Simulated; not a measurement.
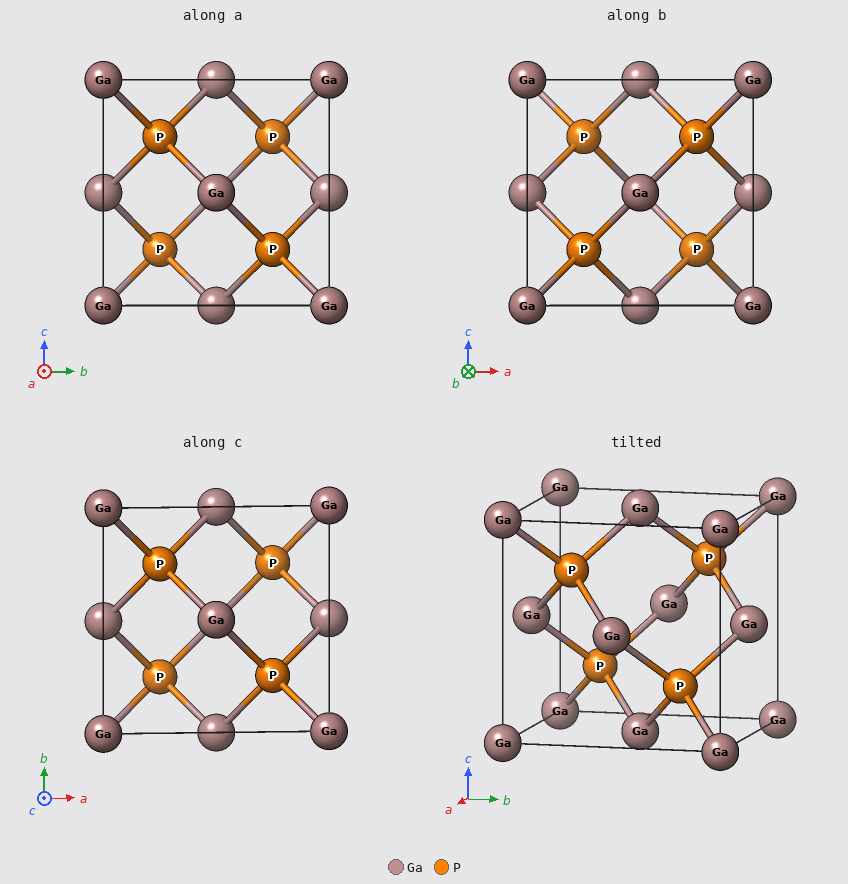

Structure drawing (ball-and-stick), viewed along the a axis, along the b axis, along the c axis and slightly off an axis. The wireframe shows the drawn cell (a repeat of the simulation cell).

Lattice parameters: a = 5.451 Å, b = 5.451 Å, c = 5.451 Å, α = 90.00°, β = 90.00°, γ = 89.30°. Put a along x and b in the xy plane.

Question: Express the structure as a POSCAR file, with free fractional coordinates to two decimals.

Answer:
```
Ga P
1.0
     5.451    0.000    0.000
     0.066    5.450    0.000
     0.000    0.000    5.451
Ga P
4 4
Direct
  0.00 0.00 0.00
  0.50 0.50 0.00
  0.50 0.00 0.50
  0.00 0.50 0.50
  0.25 0.25 0.25
  0.75 0.75 0.25
  0.75 0.25 0.75
  0.25 0.75 0.75
```

The model was built from a structure type filled with these elements by a generator (whether the compound takes this form wasn't checked). The cell was then strained or its atoms displaced on purpose. It was run through an electronic-structure code as a DFT input.

Cost: the HSE06 single point behind this (2 atoms in its input) took 35 s of wall time on 4 threads (processor not recorded). The program was a development build.
